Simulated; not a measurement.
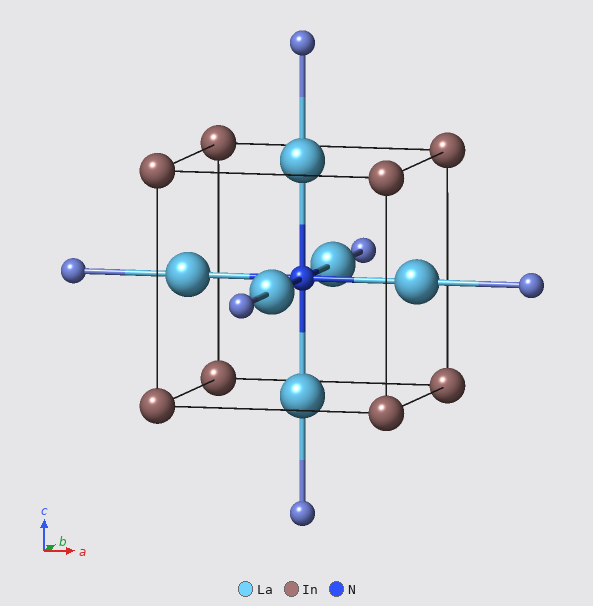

Ball-and-stick representation of a periodic structure, projected slightly off an axis. Thin lines show the conventional unit cell, with boundary atoms drawn in all their periodic places. Bonded atoms from the next cells complete the picture, in fainter colours.

La3InN, cubic antiperovskite, space group Pm-3m (No. 221), a = 5.142 Å, b = 5.142 Å, c = 5.142 Å, α = 90.00°, β = 90.00°, γ = 90.00°. It goes back to a structure type known for this compound. Earlier steps of the study may have refined or changed the cell and positions. The program was used for an electronic-structure calculation on it.

This one geometry was computed with an electronic-structure code (DFT, plane waves, PAW) at five levels of theory: PBE with spin-orbit coupling, PBE, PBEsol, LDA and r2SCAN.

### Which level gives the highest pressure at this volume, and what does that say about its equilibrium volume?

Highest: PBE with spin-orbit coupling (0.0 GPa), PBE (0.0 GPa) and r2SCAN (-0.1 GPa), which points to the largest equilibrium volume. Lowest, with the smallest volume: LDA (-4.8 GPa). Levels within 0.5 GPa of each other can't be told apart.

### How does the band gap change with the level of theory?

All levels give a metal.

### Collect the results in a table.

| level | cutoff (eV) | k-mesh of the run's cell | gap (eV) | pressure (GPa) |
| --- | --- | --- | --- | --- |
| PBE with spin-orbit coupling | 420 | 6×6×6 | metal | 0.0 |
| PBE | 420 | 6×6×6 | metal | 0.0 |
| PBEsol | 420 | 6×6×6 | metal | -2.9 |
| LDA | 420 | 6×6×6 | metal | -4.8 |
| r2SCAN | 500 | 6×6×6 | metal | -0.1 |

Gaps are taken on the k-mesh or band path of each run.

Wall time of the runs with 5 atoms in the input: PBE single point, 1.9 s; LDA single point, 2.6 s; PBEsol single point, 3 s; r2SCAN single point, 5.5 s; PBE single point with spin-orbit coupling, 19 s. They ran on 4 threads of Intel Xeon Platinum 8259CL (Skylake/Cascade Lake). The times give a sense of scale, and aren't a controlled comparison. The hosts were shared with other jobs. The program was a development build.
